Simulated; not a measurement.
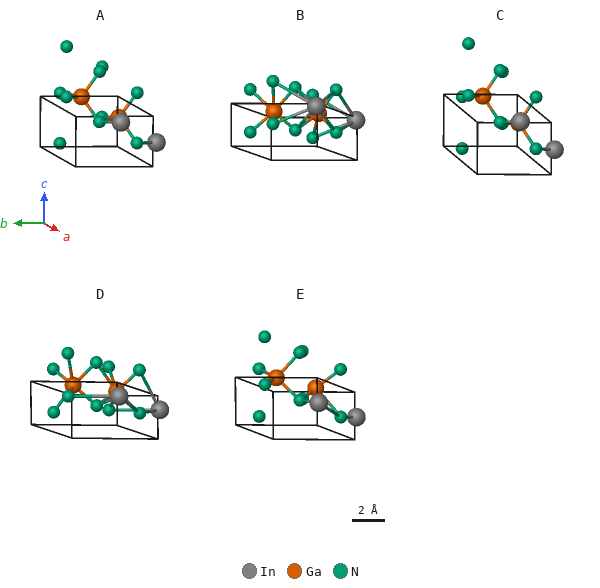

5 geometries from one relaxation of a crystal of InGa2N3 (built on the YB2Ru3-191 type type), in shuffled order. Style: ball-and-stick. Shown: the cell of the calculation, from a free direction.

Case: shaken.

Theory: DFT, PBEsol, plane waves, PAW. Settings: plane-wave cutoff 420 eV; k-point mesh 6 × 6 × 6; occupations fermi dirac; smearing width 0.05 eV; no spin polarisation; cell and atoms relaxed; force threshold 0.01 eV/Å; at most 120 steps.

### Order the frames from highest to lowest energy.

B, D, E, A, C. They are steps 0, 4, 8, 11, 22, at +1255 meV per atom, +838 meV per atom, +419 meV per atom, +92.5 meV per atom relative to the last. The energy falls by 1255 meV per atom in 19 accepted moves (22 points after the start). The largest force component goes from 2.6 to 0.0011 eV/Å. Pressure: 9.67 GPa at the start and 0.01 GPa at the end. The SCF was repeated 3 times at an unchanged geometry on a basis and grid sized afresh for the cell, which shifted the energy by 38.3 meV per atom at most. The largest move relative to the cell is that of an N atom, 1.69 Å roughly along [0 1 3]. By element the largest moves are N 1.69 Å, In 1.53 Å, Ga 0.79 Å. The drawn cell changes as follows: a 5.496 → 5.705 Å (+3.8 %), b 5.437 → 4.670 Å (−14.1 %), c 2.744 → 3.279 Å (+19.5 %), β 90.3° → 106.7°, γ 119.3° → 114.2°; the volume changes by +5.8 %. Some distances before and after: In–N 3.197 → 5.928 Å, In–N 3.332 → 5.954 Å, In–N 4.705 → 2.130 Å, In–N 3.176 → 5.103 Å. New near contacts form: In–N (4.70 → 2.13 Å). Near contacts open: Ga–N (2.03 → 3.81 Å), Ga–N (2.28 → 3.81 Å), Ga–N (2.30 → 3.81 Å). Among the angles between lasting bonds that change: Ga–N–Ga 174.3° → 112.9°, Ga–N–Ga 166.1° → 112.9°, N–Ga–N 143.6° → 108.6°. The space group (tolerance 0.01 Å) goes from P1 (No. 1) to Imm2 (No. 44).

Run time: the PBEsol relaxation behind this (6 atoms in its input) needed 9.2 min of wall time on 2 threads of Intel Xeon at 2.7 GHz, with a peak memory of 0.57 GiB. Launch command: `dft run input.yaml --threads 2 --pin off --max-ram 2211MiB --backend cpu --events-out ev --progress --plain --runs-dir out`. The host was shared, and the program was a development build.
